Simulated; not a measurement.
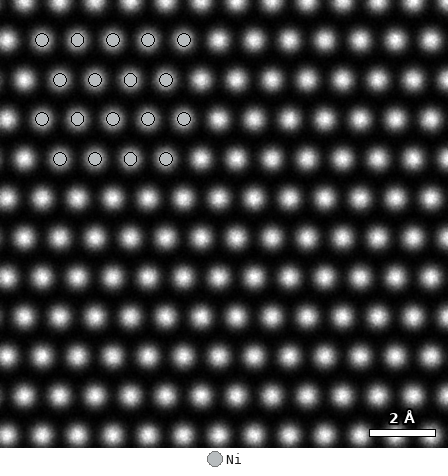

Dark-field STEM-like image of Ni (Fd-3m, No. 227) along [210]. Simulation: incoherent imaging, intensity Z^1.7 per atom, probe width 0.51 Å, thin sample. Shot noise was added. Model: the geometry relaxed with the program, DFT, LDA (PW92), plane waves (420 eV) with PAW, scalar-relativistic; the starting structure was generated, so it need not be a known form of this composition.

Coloured dots in one corner mark the columns of the model.

**What can be read from this image?**

The columns repeat on a centred rectangular net of 1.10 × 2.47 Å (plane group c2mm). All columns are alike (Ni). The shortest distance between visible columns is 1.10 Å in projection. Along the beam the structure repeats every 11.05 Å (by the cell; the image doesn't show it).

Run time: the run behind this (2 atoms in its input) took 21 s of wall time on 2 threads of Arm Neoverse V1. The host was shared with other jobs. The program was a development build.
